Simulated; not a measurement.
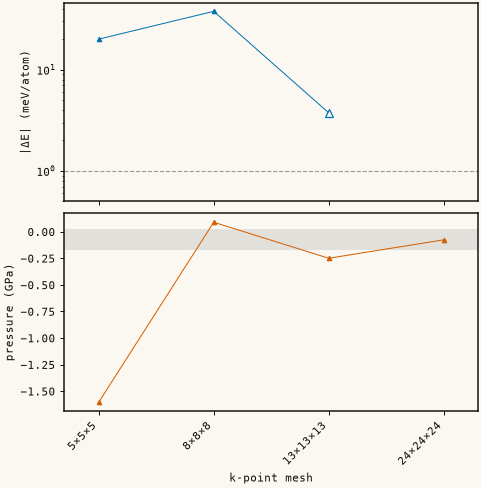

Convergence test: the k-point mesh is varied and all else is held.
Ga (Im-3m, 1 atom in the cell); the program, DFT, PBE, PAW with the program's default frozen-core files, scalar-relativistic; cutoff 420 eV, Fermi–Dirac smearing of 0.03 eV.
ΔE is the free energy less its value at the densest setting, 24×24×24.
Dashed lines or grey bands mark the tolerance: 1 meV/atom and 0.1 GPa.
On logarithmic panels, open markers lie below the reference value and filled ones above.

**From which setting is the free energy converged to 1 meV/atom?**

The free energy at the last setting but one, 13×13×13, is still more than 1 meV/atom from the densest setting's value, so the scan doesn't show it converged. It is off by 20 meV/atom at 5×5×5, 38 meV/atom at 8×8×8 and 3.8 meV/atom at 13×13×13.

**How does the pressure behave (tolerance 0.1 GPa)?**

The pressure at the last setting but one, 13×13×13, is still more than 0.1 GPa from the densest setting's value, so the scan doesn't show it converged. It is −1.60 GPa at 5×5×5, 0.09 GPa at 8×8×8, −0.25 GPa at 13×13×13 and −0.08 GPa at 24×24×24.

Cost: 4 timed runs behind this needed 1.1 to 4.5 s of wall time each, on one thread of Arm Neoverse V2. Launch command: `dft run input.yaml --threads 1 --pin off --max-ram 2048MiB --backend cpu --events-out ev --progress --plain --runs-dir out`. The hosts were shared with other jobs. The program was a development build.
